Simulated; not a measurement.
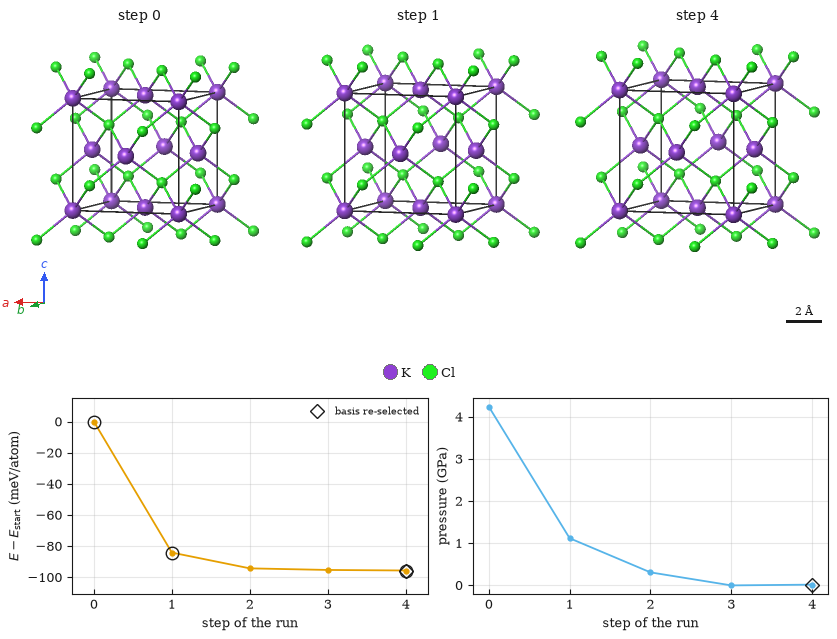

Frames of a relaxation of solid KCl (built on the zincblende type), marked on the history of the run. The picture is a ball-and-stick view of the conventional cell (4 times the calculation's cell), seen from a free direction. Lengths and directions refer to the drawn axes.

These are results of DFT, PBE, plane waves, PAW, not measurements.

Input file:
```yaml
crystal:
  lattice:
    - [0.0, 3.2786567087, 3.2786567087]
    - [3.2786567087, 0.0, 3.2786567087]
    - [3.2786567087, 3.2786567087, 0.0]
  atoms:
    - { symbol: K, position: [0.0, 0.0, 0.0] }
    - { symbol: Cl, position: [0.25, 0.25, 0.25] }
kpoints:
  mp_grid: { grid: [6, 6, 6] }
hamiltonian:
  xc: pbe
scf:
  occupations: { method: fermi_dirac, width: 0.02 }
relax:
  f_tol: 0.005
  cell: {}
```

Command:
```bash
dft run input.yaml --threads 2 --pin off --max-ram 2211MiB --backend cpu --events-out ev --progress --plain --runs-dir out
```

Q: What happens along the run?

A: No atom moves by more than 0.005 Å relative to the cell. Cell: a = b = c 6.557 → 7.067 Å (+7.8 %). Volume +25.2 %. Near-neighbour distances that change, for instance: K1–Cl2 2.839 → 3.060 Å. The space group stays F-43m (No. 216). Over 3 accepted moves (4 points after the start) the energy falls by 95.7 meV per atom. All forces vanish by symmetry, so only the cell relaxes. Pressure: 4.24 GPa at the start and 0.01 GPa at the end. The SCF was repeated once at an unchanged geometry on a basis and grid sized afresh for the cell, which shifted the energy by 0.4 meV per atom at most. Energy changes below include the shifts from bases selected anew. From step 0 to 1: volume +15.3 %, energy −84.2 meV per atom. From step 1 to 4: volume +8.5 %, energy −11.5 meV per atom.

```
step  E − E(0), meV/atom  pressure, GPa  volume, Å³/atom                      note
   0                0.00           4.24           35.244                          
   1              -84.15           1.12           40.654                          
   2              -94.29           0.31           43.009                          
   3              -95.31           0.00           44.126                          
   4              -95.67           0.01           44.126  same geometry, new basis
```

The PBE relaxation behind this (2 atoms in its input) took 5.8 s of wall time on 2 threads of Arm Neoverse V1. The host was shared with other jobs. The program was a development build.
